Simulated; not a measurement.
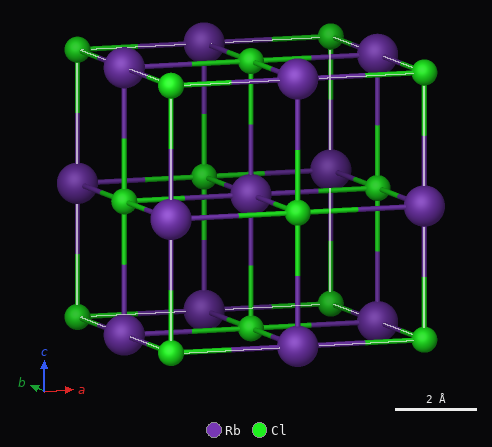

Ball-and-stick representation of a periodic structure, projected slightly off an axis. The lines enclose the conventional unit cell; boundary atoms appear with their images. Cell: a = 6.70 Å, b = 6.70 Å, c = 6.70 Å, α = 90.00°, β = 90.00°, γ = 90.00°.

The structure comes from a structure type known for this compound. Earlier steps of the study, as a rule a relaxation of our own, may have changed the cell and positions, so they can lie some per cent off the listed ones. A calculation with the program used it as input.

Summary of the structure:

Answer. Its composition is RbCl. The structure has Fm-3m (No. 225) symmetry and a face-centred cubic lattice. Type of structure: rock salt (NaCl type). The cell comprises 4 formula units: 4 Rb, 4 Cl. About every Rb there are six Cl in an octahedral arrangement at about 3.3 Å. Each Cl atom is coordinated by six Rb in an octahedral arrangement at about 3.3 Å. The bonds build a three-dimensional framework.

Computed with DFT PBE, scalar-relativistic, plane waves, PAW. Settings: plane waves to 420 eV, k-points about 0.16 Å⁻¹ apart, Gaussian smearing of 0.05 eV, no spin polarisation.

Classify it as metallic or gapped, with the value.

Answer. An insulator at this level, with a gap of 4.84 eV, direct.

Give the Bader charge of each element.

Answer. Rb +0.85 e; Cl -0.85 e.

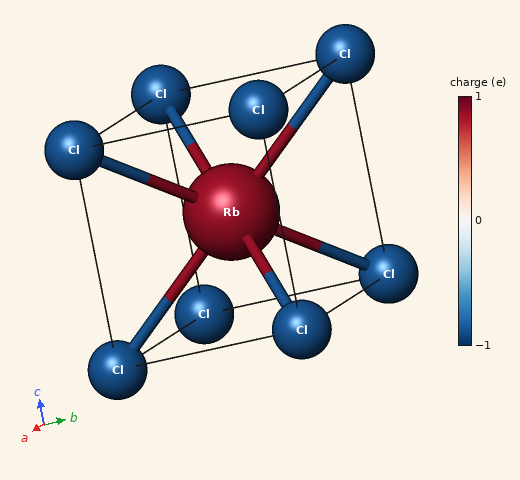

The atoms coloured by those charges. The run's cell of 2 atoms is drawn, so axes and origin can differ from the first picture.

Does the calculation find this structure at rest?

Answer. Yes. All forces vanish to within 0.01 eV/Å. The pressure is 0.0 GPa, close to zero.

The PBE single point behind this (2 atoms in its input) took 12 s of wall time on 2 threads of Arm Neoverse V1, with a peak memory of 0.36 GiB. Command: `dft run input.yaml --threads 2 --pin off --max-ram 2662MiB --backend cpu --events-out ev --progress --plain --runs-dir out`. The host was shared, and the program was a development build.
